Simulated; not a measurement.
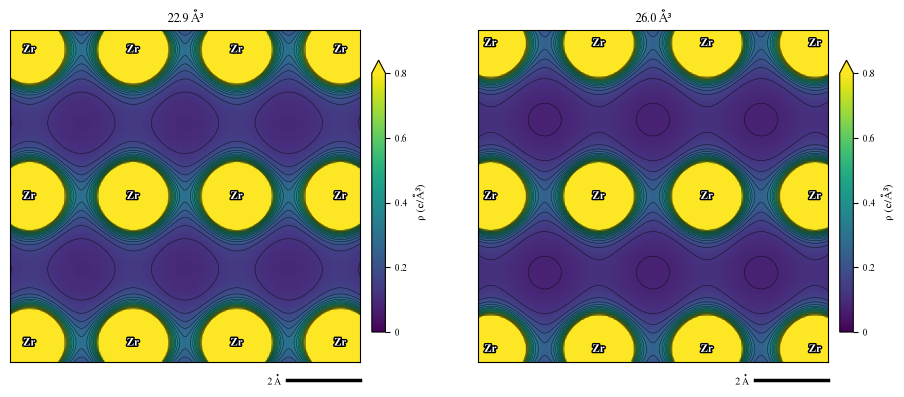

Zr. The valence charge density (pseudo) of cells scaled evenly to different volumes (given per atom above each panel), on the (011) plane of each (indices in the axes of the cell below), at one length scale and on one colour scale.

A generated structure, not necessarily the stable one.

Level of theory: DFT, BLYP, plane waves (420 eV) with PAW, scalar-relativistic.

Core electrons are frozen (PAW), and the valence fields are smoothed inside the atomic spheres.

The largest cell:

```
Zr
1.0
     2.96265    0.00000    0.00000
     0.00000    2.96265    0.00000
     0.00000    0.00000    2.96265
Zr
1
Direct
  0.00000 0.00000 0.00000
```

| volume (Å³/atom) | Zr–Zr contact in the plane (Å) | ρ at its midpoint (e/Å³) | 
| --- | --- | --- |
| 22.88 | 2.839 | 0.290 | 
| 24.96 | 2.923 | ? | 
| 26.00 | 2.963 | 0.249 | 

Question: Estimate the missing row, and compare with the calculation.

Answer: Over the known rows ln ρ falls by 1.23 per Å of Zr–Zr distance (the line through the two), which gives 0.262 e/Å³ at 2.923 Å; the calculation gives 0.261 e/Å³.

Time and hardware: 3 timed runs behind this took 1.2 to 1.8 s of wall time each, on 2 threads of Arm Neoverse V1. The hosts were shared, so the times are rough. The program was a development build.
